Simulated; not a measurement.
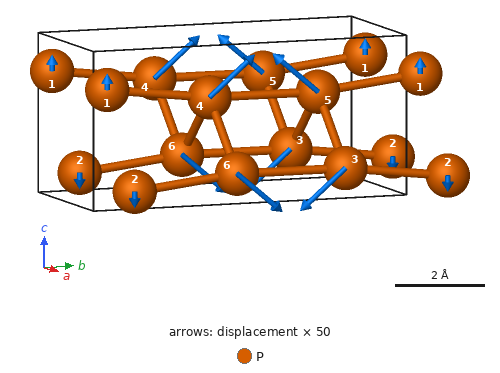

This is a relaxation of solid P (a generated structure, set up in Pmma) (coarse preliminary run). The starting structure is drawn; blue arrows show the displacements (the part carried along by the change of the cell is left out), 50 times their true length.

A ball-and-stick model of the cell of the calculation, repeated 2 × 1 × 1 with one cell outlined, seen slightly off an axis.

Computed with DFT PBE, scalar-relativistic, plane waves, PAW. (plane-wave cutoff 420 eV; k-point mesh 6 × 2 × 6; occupations gaussian; smearing width 0.1 eV; no spin polarisation; cell and atoms relaxed; force threshold 0.04 eV/Å; at most 70 steps)

> Describe the change and its energy.

Over 3 accepted moves (4 points after the start) the energy falls by 3.9 meV per atom. The largest force component goes from 0.16 to 0.038 eV/Å. Pressure: −0.30 GPa at the start and 0.01 GPa at the end. At 1 point the geometry stayed and the basis and grid were re-selected for the new cell (energy shift of less than 0.05 meV per atom at most each time). The largest moves relative to the cell, 0.029 Å, are those of P3, P4, P5 and P6. P5 goes along [0 −1 2]. The drawn cell changes as follows: a 3.421 → 3.441 Å (+0.6 %), b 7.558 → 7.444 Å (−1.5 %), c 3.623 → 3.607 Å (−0.4 %); the volume changes by −1.3 %. Near-neighbour distances that change, for instance: P3–P6 2.617 → 2.533 Å, P3–P5 2.288 → 2.316 Å, P1–P4 2.488 → 2.471 Å, P1–P2 2.292 → 2.286 Å. The space group stays Pmma (No. 51). Cost: 36 s on 1 thread of Intel(R) Xeon(R) Processor @ 2.50GHz (Skylake/Cascade Lake), on a shared host, peak memory 0.38 GiB.

Limits of the set-up: the k-point mesh may be coarse for a cell with partly filled bands.
